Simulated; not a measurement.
System: Cu, space group P6_3/mmc (No. 194).

The given structure:
```xyz
2
Lattice="2.5662 0.0000 0.0000 -1.2831 2.2224 0.0000 0.0000 0.0000 4.2018" Properties=species:S:1:pos:R:3 pbc="T T T"
Cu    0.0000    1.4816    1.0505
Cu    1.2831    0.7408    3.1514
```

One of the inputs:
```
crystal:
  lattice:
    - [2.5314700422, 0.0, 0.0]
    - [-1.2657350211, 2.1923173655, 0.0]
    - [0.0, 0.0, 4.1450431983]
  atoms:
    - { symbol: Cu, position: [0.3333333333, 0.6666666667, 0.25] }
    - { symbol: Cu, position: [0.6666666667, 0.3333333333, 0.75] }
hamiltonian:
  xc: pbe
  pseudopotentials:
    kind: paw
    paw:
      Cu: "pseudopotentials/Cu.paw"
basis:
  ecutwfc: 420
  fft_grid_basis: typed
kpoints:
  mp_grid: { grid: [16, 16, 9], shift: [0, 0, 0] }
magnetization:
  spin_polarized: false
scf:
  occupations: { method: fermi_dirac, width: 0.1 }
  lower_state_search: "off"
output:
  stress: true
```

Launched with:
```bash
dft run input.yaml --threads 1 --pin off --max-ram 3584MiB --backend cpu --events-out ev --progress --plain --runs-dir out
```

Computed with an electronic-structure code: plane-wave DFT, scalar-relativistic PAW made under PBE with cores redone for the functional, no dispersion; the given relaxed cell is scaled uniformly, energy at zero smearing counts from the unscaled cell, pressure at the given Fermi-Dirac smearing is positive in compression. Level: PBE, no spin polarisation.

wave cutoff 420 eV; smearing width 0.1 eV; k mesh 16×16×9.

V(given) is 11.98 Å³/atom.

Predict the energy change per atom against V/V(given). The V/V(given) takes the values 0.88, 0.92, 0.96, 1.00, 1.04, 1.08, 1.12.

A third-order Birch–Murnaghan fit gives V0 = 11.97 Å³/atom, B0 = 139 GPa and B′ = 5.1. The energy change per atom is 95.89 meV at V/V(given) 0.88 and 60.47 meV at 1.12; the lowest computed point is at V/V(given) 1.00 (0.00 meV), and no other minimum shows.

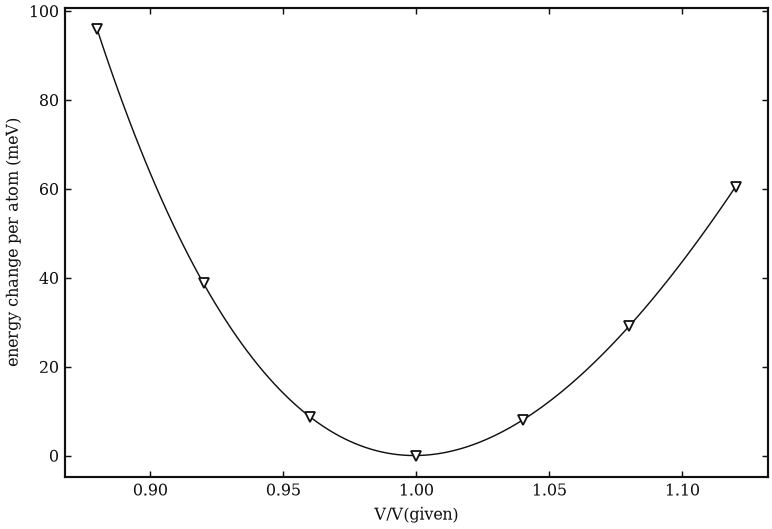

Cost: 7 timed runs behind this (PBE equation of state; inputs of 2 atoms) took 5.3 to 8.6 s of wall time each (median 6.3 s), on one thread of Intel Xeon Platinum 8259CL (Skylake/Cascade Lake). The hosts were shared with other jobs. The program was a development build.
